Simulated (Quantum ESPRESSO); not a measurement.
# GaAs: single-point calculation (part 1 of 2)

System: GaAs (2 atoms in the cell).
Method: Kohn-Sham DFT of a periodic cell, r2SCAN, SG15 PBE 1.2, no spin polarisation (Quantum ESPRESSO 7.5).

The structure was built on a prototype by a generator; it need not be a known phase.

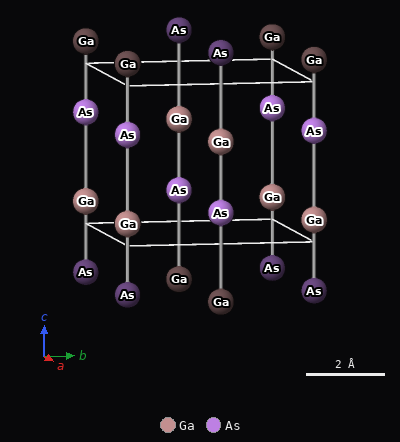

Figure 1. The structure as given in the input (ball-and-stick view of the cell 2 times as large as that of the calculation, set on its symmetry axes, seen slightly off an axis; neighbours outside the cell are drawn fainter). An atom can appear more than once, as a periodic image.

**Results in brief**

- outcome: converged
- space group (tolerance 0.01 Å): Amm2 (38)
- electrons treated: 18
- free energy: −1938.7880 eV
- Fermi energy: 4.896 eV
- gap on the k-point mesh: none (metallic)
- pressure: 35.63 GPa
- largest force (length of the vector): 12.003 eV/Å
- hardware: 1 thread of Arm Neoverse V2, 24 GiB of memory available, shared host
- wall time: 4.1 min
- peak memory: 0.18 GiB

**Notes**

Further notes kept with the run: potentials made for another functional. Points of doubt noted for this run: coarse mesh; potentials made for another functional.

**Input**
```
&CONTROL
  calculation = 'scf'
  prefix = 'pwscf'
  outdir = './tmp'
  pseudo_dir = './pseudo'
  tprnfor = .true.
  tstress = .true.
  disk_io = 'nowf'
/
&SYSTEM
  ibrav = 0
  nat = 2
  ntyp = 2
  ecutwfc = 88
  nbnd = 15
  input_dft = 'r2scan'
  occupations = 'smearing'
  smearing = 'fd'
  degauss = 0.00999582
  nosym = .true.
/
&ELECTRONS
  conv_thr = 1d-08
  electron_maxstep = 120
  mixing_beta = 0.5
/
ATOMIC_SPECIES
Ga    69.7230 Ga_ONCV_PBE-1.2.upf
As    74.9216 As_ONCV_PBE-1.2.upf
CELL_PARAMETERS angstrom
   5.4563277200    0.0000000000    0.0000000000
   0.0000000000    2.4542578700    2.0771624700
   0.0000000000   -2.4542578700    2.0771624700
ATOMIC_POSITIONS crystal
Ga     0.0000000000    0.1380064600    0.1380064600
As     0.0000000000    0.6942999900    0.6942999900
K_POINTS automatic
4 6 6 0 0 0
```

Command:
```bash
OMP_NUM_THREADS=1 pw.x -in pw.in > pw.out
```

**The program's output**
```
This program is part of the open-source Quantum ESPRESSO suite
     for quantum simulation of materials; please cite
         "P. Giannozzi et al., J. Phys.:Condens. Matter 21 395502 (2009);
         "P. Giannozzi et al., J. Phys.:Condens. Matter 29 465901 (2017);
         "P. Giannozzi et al., J. Chem. Phys. 152 154105 (2020);
          URL
     in publications or presentations arising from this work. More details at

     IMPORTANT: XC functional enforced from input :
     Exchange-correlation= R2SCAN
                           (   0   0   0   0   0 497 498)
     Any further DFT definition will be discarded
     Please, verify this is what you really want

     G-vector sticks info
     --------------------
     sticks:   dense  smooth     PW     G-vecs:    dense   smooth      PW
     Sum        1757    1757    511                41917    41917    6763

     Using Slab Decomposition

     bravais-lattice index     =            0
     lattice parameter (alat)  =      10.3110  a.u.
     unit-cell volume          =     375.4203 (a.u.)^3
     number of atoms/cell      =            2
     number of atomic types    =            2
     number of electrons       =        18.00
     number of Kohn-Sham states=           15
     kinetic-energy cutoff     =      88.0000  Ry
     charge density cutoff     =     352.0000  Ry
     scf convergence threshold =      1.0E-08
     mixing beta               =       0.5000
     number of iterations used =            8  plain     mixing
     Exchange-correlation= R2SCAN
                           (   0   0   0   0   0 497 498)

     celldm(1)=  10.310965  celldm(2)=   0.000000  celldm(3)=   0.000000
     celldm(4)=   0.000000  celldm(5)=   0.000000  celldm(6)=   0.000000

     crystal axes: (cart. coord. in units of alat)
               a(1) = (   1.000000   0.000000   0.000000 )
               a(2) = (   0.000000   0.449800   0.380689 )
               a(3) = (   0.000000  -0.449800   0.380689 )

     reciprocal axes: (cart. coord. in units 2 pi/alat)
               b(1) = (  1.000000  0.000000 -0.000000 )
               b(2) = ( -0.000000  1.111604  1.313409 )
               b(3) = (  0.000000 -1.111604  1.313409 )

     PseudoPot. # 1 for Ga read from file:
     Ga_ONCV_PBE-1.2.upf
     Pseudo is Norm-conserving, Zval = 13.0
     Generated using ONCVPSP code by D. R. Hamann
     Using radial grid of  602 points,  6 beta functions with:
                l(1) =   0
                l(2) =   0
                l(3) =   1
                l(4) =   1
                l(5) =   2
                l(6) =   2

     PseudoPot. # 2 for As read from file:
     As_ONCV_PBE-1.2.upf
     Pseudo is Norm-conserving, Zval =  5.0
     Generated using ONCVPSP code by D. R. Hamann
     Using radial grid of  602 points,  6 beta functions with:
                l(1) =   0
                l(2) =   0
                l(3) =   1
                l(4) =   1
                l(5) =   2
                l(6) =   2

     atomic species   valence    mass     pseudopotential
     Ga               13.00    69.72300     Ga( 1.00)
     As                5.00    74.92160     As( 1.00)

     No symmetry found

   Cartesian axes

     site n.     atom                  positions (alat units)
         1        Ga     tau(   1) = (   0.0000000   0.0000000   0.1050750  )
         2        As     tau(   2) = (   0.0000000   0.0000000   0.5286244  )

     number of k points=    76  Fermi-Dirac smearing, width (Ry)=  0.0100
                       cart. coord. in units 2pi/alat
        k(    1) = (   0.0000000   0.0000000   0.0000000), wk =   0.0138889
        k(    2) = (   0.0000000  -0.1852674   0.2189015), wk =   0.0277778
        k(    3) = (   0.0000000  -0.3705348   0.4378030), wk =   0.0277778
        k(    4) = (   0.0000000   0.5558022  -0.6567045), wk =   0.0138889
        k(    5) = (   0.0000000   0.1852674   0.2189015), wk =   0.0277778
        k(    6) = (   0.0000000   0.0000000   0.4378030), wk =   0.0277778
        k(    7) = (   0.0000000  -0.1852674   0.6567045), wk =   0.0277778
        k(    8) = (   0.0000000   0.7410696  -0.4378030), wk =   0.0277778
        k(    9) = (   0.0000000   0.5558022  -0.2189015), wk =   0.0277778
        k(   10) = (   0.0000000   0.3705348   0.0000000), wk =   0.0277778
        k(   11) = (   0.0000000   0.3705348   0.4378030), wk =   0.0277778
        k(   12) = (   0.0000000   0.1852674   0.6567045), wk =   0.0277778
        k(   13) = (   0.0000000   0.0000000   0.8756060), wk =   0.0277778
        k(   14) = (   0.0000000   0.9263370  -0.2189015), wk =   0.0277778
        k(   15) = (   0.0000000   0.7410696  -0.0000000), wk =   0.0277778
        k(   16) = (   0.0000000   0.5558022   0.2189015), wk =   0.0277778
        k(   17) = (   0.0000000  -0.5558022  -0.6567045), wk =   0.0138889
        k(   18) = (   0.0000000  -0.7410696  -0.4378030), wk =   0.0277778
        k(   19) = (   0.0000000  -0.9263370  -0.2189015), wk =   0.0277778
        k(   20) = (   0.0000000   0.0000000  -1.3134090), wk =   0.0138889
        k(   21) = (   0.2500000   0.0000000   0.0000000), wk =   0.0277778
        k(   22) = (   0.2500000  -0.1852674   0.2189015), wk =   0.0277778
        k(   23) = (   0.2500000  -0.3705348   0.4378030), wk =   0.0277778
        k(   24) = (   0.2500000   0.5558022  -0.6567045), wk =   0.0277778
        k(   25) = (   0.2500000   0.3705348  -0.4378030), wk =   0.0277778
        k(   26) = (   0.2500000   0.1852674  -0.2189015), wk =   0.0277778
        k(   27) = (   0.2500000   0.1852674   0.2189015), wk =   0.0277778
        k(   28) = (   0.2500000   0.0000000   0.4378030), wk =   0.0277778
        k(   29) = (   0.2500000  -0.1852674   0.6567045), wk =   0.0277778
        k(   30) = (   0.2500000   0.7410696  -0.4378030), wk =   0.0277778
        k(   31) = (   0.2500000   0.5558022  -0.2189015), wk =   0.0277778
        k(   32) = (   0.2500000   0.3705348   0.0000000), wk =   0.0277778
        k(   33) = (   0.2500000   0.3705348   0.4378030), wk =   0.0277778
        k(   34) = (   0.2500000   0.1852674   0.6567045), wk =   0.0277778
        k(   35) = (   0.2500000   0.0000000   0.8756060), wk =   0.0277778
        k(   36) = (   0.2500000   0.9263370  -0.2189015), wk =   0.0277778
        k(   37) = (   0.2500000   0.7410696  -0.0000000), wk =   0.0277778
        k(   38) = (   0.2500000   0.5558022   0.2189015), wk =   0.0277778
        k(   39) = (   0.2500000  -0.5558022  -0.6567045), wk =   0.0277778
        k(   40) = (   0.2500000  -0.7410696  -0.4378030), wk =   0.0277778
        k(   41) = (   0.2500000  -0.9263370  -0.2189015), wk =   0.0277778
        k(   42) = (   0.2500000   0.0000000  -1.3134090), wk =   0.0277778
        k(   43) = (   0.2500000  -0.1852674  -1.0945075), wk =   0.0277778
        k(   44) = (   0.2500000  -0.3705348  -0.8756060), wk =   0.0277778
        k(   45) = (   0.2500000  -0.3705348  -0.4378030), wk =   0.0277778
        k(   46) = (   0.2500000  -0.5558022  -0.2189015), wk =   0.0277778
        k(   47) = (   0.2500000  -0.7410696  -0.0000000), wk =   0.0277778
        k(   48) = (   0.2500000   0.1852674  -1.0945075), wk =   0.0277778
        k(   49) = (   0.2500000   0.0000000  -0.8756060), wk =   0.0277778
        k(   50) = (   0.2500000  -0.1852674  -0.6567045), wk =   0.0277778
        k(   51) = (   0.2500000  -0.1852674  -0.2189015), wk =   0.0277778
        k(   52) = (   0.2500000  -0.3705348   0.0000000), wk =   0.0277778
        k(   53) = (   0.2500000  -0.5558022   0.2189015), wk =   0.0277778
        k(   54) = (   0.2500000   0.3705348  -0.8756060), wk =   0.0277778
        k(   55) = (   0.2500000   0.1852674  -0.6567045), wk =   0.0277778
        k(   56) = (   0.2500000  -0.0000000  -0.4378030), wk =   0.0277778
        k(   57) = (  -0.5000000   0.0000000   0.0000000), wk =   0.0138889
        k(   58) = (  -0.5000000  -0.1852674   0.2189015), wk =   0.0277778
        k(   59) = (  -0.5000000  -0.3705348   0.4378030), wk =   0.0277778
        k(   60) = (  -0.5000000   0.5558022  -0.6567045), wk =   0.0138889
        k(   61) = (  -0.5000000   0.1852674   0.2189015), wk =   0.0277778
        k(   62) = (  -0.5000000   0.0000000   0.4378030), wk =   0.0277778
        k(   63) = (  -0.5000000  -0.1852674   0.6567045), wk =   0.0277778
        k(   64) = (  -0.5000000   0.7410696  -0.4378030), wk =   0.0277778
        k(   65) = (  -0.5000000   0.5558022  -0.2189015), wk =   0.0277778
        k(   66) = (  -0.5000000   0.3705348   0.0000000), wk =   0.0277778
        k(   67) = (  -0.5000000   0.3705348   0.4378030), wk =   0.0277778
        k(   68) = (  -0.5000000   0.1852674   0.6567045), wk =   0.0277778
        k(   69) = (  -0.5000000   0.0000000   0.8756060), wk =   0.0277778
        k(   70) = (  -0.5000000   0.9263370  -0.2189015), wk =   0.0277778
        k(   71) = (  -0.5000000   0.7410696  -0.0000000), wk =   0.0277778
        k(   72) = (  -0.5000000   0.5558022   0.2189015), wk =   0.0277778
        k(   73) = (  -0.5000000  -0.5558022  -0.6567045), wk =   0.0138889
        k(   74) = (  -0.5000000  -0.7410696  -0.4378030), wk =   0.0277778
        k(   75) = (  -0.5000000  -0.9263370  -0.2189015), wk =   0.0277778
        k(   76) = (  -0.5000000   0.0000000  -1.3134090), wk =   0.0138889

     Dense  grid:    41917 G-vectors     FFT dimensions: (  64,  40,  40)

     WARNING: libxc functional with ID  497 depends
      on external parameters: check the user_guide of
      QE if you need to modify them or to check their
      default values.

     WARNING: libxc functional with ID  498 depends
      on external parameters: check the user_guide of
      QE if you need to modify them or to check their
      default values.

     Initial potential from superposition of free atoms

     starting charge      17.8922, renormalised to      18.0000
     Starting wfcs are random

     Self-consistent Calculation

     iteration #  1     ecut=    88.00 Ry     beta= 0.50
     Davidson diagonalization with overlap
     ethr =  1.00E-02,  avg # of iterations = 11.9

     total energy              =    -142.31618346 Ry
     estimated scf accuracy    <     165.23335506 Ry

     iteration #  2     ecut=    88.00 Ry     beta= 0.50
     Davidson diagonalization with overlap
     ethr =  1.00E-02,  avg # of iterations =  1.0

     total energy              =    -142.48418325 Ry
     estimated scf accuracy    <      57.27444681 Ry

     iteration #  3     ecut=    88.00 Ry     beta= 0.50
     Davidson diagonalization with overlap
     ethr =  1.00E-02,  avg # of iterations =  1.0

     total energy              =    -142.49695980 Ry
     estimated scf accuracy    <       1.98052467 Ry

     iteration #  4     ecut=    88.00 Ry     beta= 0.50
     Davidson diagonalization with overlap
     ethr =  1.00E-02,  avg # of iterations =  1.0

     total energy              =    -142.49816479 Ry
     estimated scf accuracy    <       0.00810815 Ry

     iteration #  5     ecut=    88.00 Ry     beta= 0.50
     Davidson diagonalization with overlap
     ethr =  4.50E-05,  avg # of iterations =  3.5

     total energy              =    -142.49827723 Ry
     estimated scf accuracy    <       0.00087832 Ry

     iteration #  6     ecut=    88.00 Ry     beta= 0.50
     Davidson diagonalization with overlap
     ethr =  4.88E-06,  avg # of iterations =  3.1

     total energy              =    -142.49828731 Ry
     estimated scf accuracy    <       0.00002020 Ry

     iteration #  7     ecut=    88.00 Ry     beta= 0.50
     Davidson diagonalization with overlap
     ethr =  1.12E-07,  avg # of iterations =  1.9

     total energy              =    -142.49828898 Ry
     estimated scf accuracy    <       0.00000352 Ry

     iteration #  8     ecut=    88.00 Ry     beta= 0.50
     Davidson diagonalization with overlap
     ethr =  1.95E-08,  avg # of iterations =  1.1

     total energy              =    -142.49828908 Ry
     estimated scf accuracy    <       0.00000166 Ry

     iteration #  9     ecut=    88.00 Ry     beta= 0.50
     Davidson diagonalization with overlap
     ethr =  9.21E-09,  avg # of iterations =  1.0

     total energy              =    -142.49828911 Ry
     estimated scf accuracy    <       0.00000009 Ry

     iteration # 10     ecut=    88.00 Ry     beta= 0.50
     Davidson diagonalization with overlap
     ethr =  4.95E-10,  avg # of iterations =  1.6

     total energy              =    -142.49828911 Ry
     estimated scf accuracy    <       0.00000001 Ry

     iteration # 11     ecut=    88.00 Ry     beta= 0.50
     Davidson diagonalization with overlap
     ethr =  6.51E-11,  avg # of iterations =  1.5

     End of self-consistent calculation

          k = 0.0000 0.0000 0.0000 (  5233 PWs)   bands (ev):

   -12.3031 -11.1066 -10.8912 -10.7909 -10.5406  -9.3167   0.5147   2.2497
     5.1163   6.8527   7.8070  10.5909  13.4688  15.3967  17.3075

          k = 0.0000-0.1853 0.2189 (  5220 PWs)   bands (ev):

   -12.1270 -11.0892 -10.9070 -10.7813 -10.5501  -9.1613   0.3881   0.9716
     4.5335   7.6328   8.9309  11.3548  12.1098  14.3642  17.5610

          k = 0.0000-0.3705 0.4378 (  5237 PWs)   bands (ev):

   -11.8310 -11.0763 -10.9402 -10.6912 -10.5663  -8.5550  -2.7852   2.2605
     5.3335   8.0655   8.8825   9.3691  11.4208  14.1415  17.1830

          k = 0.0000 0.5558-0.6567 (  5232 PWs)   bands (ev):

   -11.7256 -11.0775 -10.9574 -10.6169 -10.5732  -7.8495  -4.4808   3.5615
     6.0348   6.2190   8.2557  10.7590  11.0785  12.9890  15.1496

          k = 0.0000 0.1853 0.2189 (  5220 PWs)   bands (ev):

   -12.1270 -11.0892 -10.9070 -10.7813 -10.5501  -9.1613   0.3881   0.9716
     4.5335   7.6328   8.9309  11.3548  12.1098  14.3642  17.5606

          k = 0.0000 0.0000 0.4378 (  5228 PWs)   bands (ev):

   -11.8653 -11.0730 -10.9312 -10.8232 -10.5575  -8.9794  -0.4973   1.6025
     2.1545   8.2589   9.9246  11.8142  14.1299  14.6302  16.4087

          k = 0.0000-0.1853 0.6567 (  5231 PWs)   bands (ev):

   -11.7359 -11.0384 -10.9532 -10.7231 -10.5744  -8.1471  -2.8049   1.8531
     2.9741   7.5772   9.4739  11.0354  13.7397  13.9723  14.6915

          k = 0.0000 0.7411-0.4378 (  5243 PWs)   bands (ev):

   -11.8384 -11.0126 -10.9516 -10.6227 -10.5836  -7.3298  -4.0846   3.0687
     3.7333   6.5819   7.4807  11.0332  11.9831  13.6181  14.9163

          k = 0.0000 0.5558-0.2189 (  5243 PWs)   bands (ev):

   -12.0085 -11.0046 -10.9258 -10.6599 -10.5788  -8.1635  -1.9464   2.3012
     3.4987   6.4761   9.0427   9.1746  12.5485  14.9763  15.6739

          k = 0.0000 0.3705 0.0000 (  5214 PWs)   bands (ev):

   -12.1619 -11.0445 -10.9031 -10.7338 -10.5622  -8.8936   0.9466   1.2197
     2.5667   7.9199   9.1130  11.5182  11.6368  13.6204  15.1054

          k = 0.0000 0.3705 0.4378 (  5237 PWs)   bands (ev):

   -11.8310 -11.0763 -10.9402 -10.6912 -10.5663  -8.5550  -2.7852   2.2605
     5.3335   8.0655   8.8825   9.3691  11.4208  14.1415  17.1830

          k = 0.0000 0.1853 0.6567 (  5231 PWs)   bands (ev):

   -11.7359 -11.0384 -10.9532 -10.7231 -10.5744  -8.1471  -2.8049   1.8531
     2.9741   7.5772   9.4739  11.0354  13.7397  13.9723  14.6915

          k = 0.0000 0.0000 0.8756 (  5260 PWs)   bands (ev):

   -11.8704 -10.9539 -10.9365 -10.6692 -10.5923  -6.9024  -2.4309  -0.9773
     4.1358   6.9333   7.3242  11.3021  11.8058  14.4108  14.7384

          k = 0.0000 0.9263-0.2189 (  5255 PWs)   bands (ev):
```
